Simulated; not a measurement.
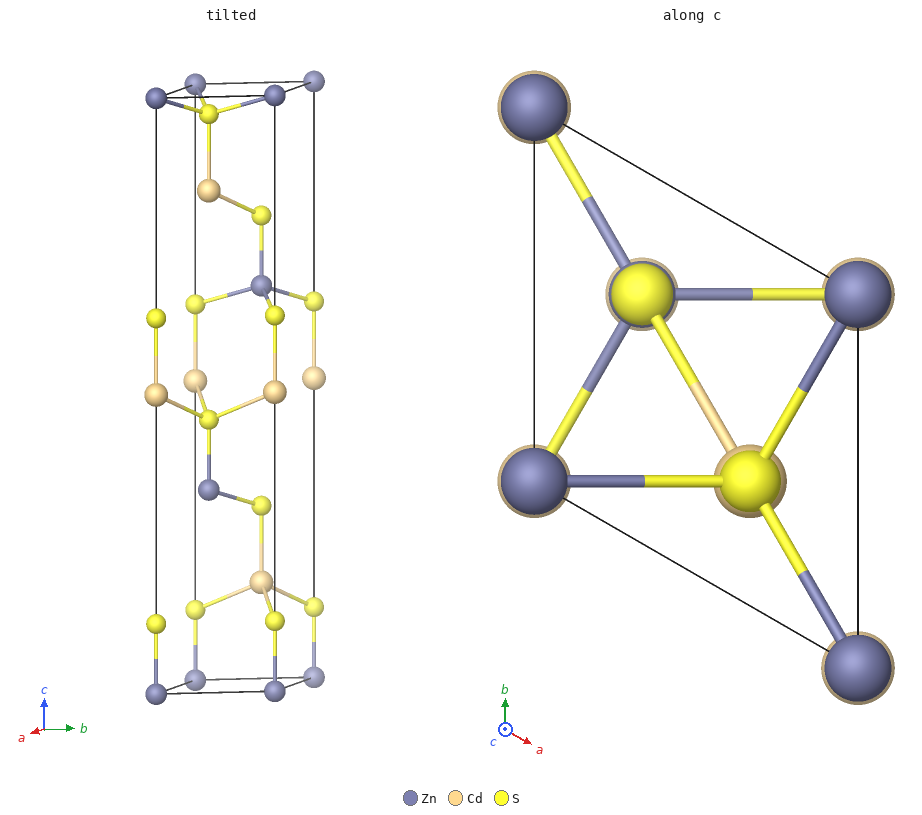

This ball-and-stick model is shown slightly off an axis and along the c axis. Thin lines show the conventional unit cell, with boundary atoms drawn in all their periodic places.

ZnCdS2, space group R3m (No. 160), a = 3.967 Å, b = 3.967 Å, c = 19.698 Å, α = 90.00°, β = 90.00°, γ = 120.00°. Starting structure: a structure type filled with these elements by a generator (whether the compound takes this form wasn't checked). Earlier steps of the study may have refined or changed the cell and positions. The program was used for an electronic-structure calculation on it.

This one geometry was computed with an electronic-structure code (DFT, plane waves, PAW) at three levels of theory: PBE with spin-orbit coupling, r2SCAN and PBE. It was relaxed beforehand with r2SCAN.

> Which level gives the highest pressure at this volume, and what does that say about its equilibrium volume?

Highest: PBE with spin-orbit coupling (1.7 GPa) and PBE (1.7 GPa), which points to the largest equilibrium volume. Lowest, with the smallest volume: r2SCAN (0.0 GPa). Levels within 0.5 GPa of each other can't be told apart.

> How does the band gap change with the level of theory?

PBE with spin-orbit coupling: a gap of 1.32 eV, direct; PBE: a gap of 1.34 eV, direct; r2SCAN: a gap of 1.83 eV, direct.

> Collect the results in a table.

| level | cutoff (eV) | k-mesh of the run's cell | gap (eV) | pressure (GPa) |
| --- | --- | --- | --- | --- |
| PBE with spin-orbit coupling | 420 | 8×8×8 | 1.32 | 1.7 |
| r2SCAN | 500 | 8×8×8 | 1.83 | 0.0 |
| PBE | 420 | 8×8×8 | 1.34 | 1.7 |

Gaps are taken on the k-mesh, the band path or extra points of each run.

Run times: 3 timed runs behind this (inputs of 4 atoms) took 24 to 89 s of wall time each, on 2 threads of Arm Neoverse N1. For example: PBE band structure, 24 s; r2SCAN single point, 46 s. Launch command: `dft run input.yaml --threads 2 --pin off --max-ram 2211MiB --backend cpu --events-out ev --progress --plain --runs-dir out`. The times give a sense of scale, and aren't a controlled comparison. The hosts were shared with other jobs. The program was a development build.
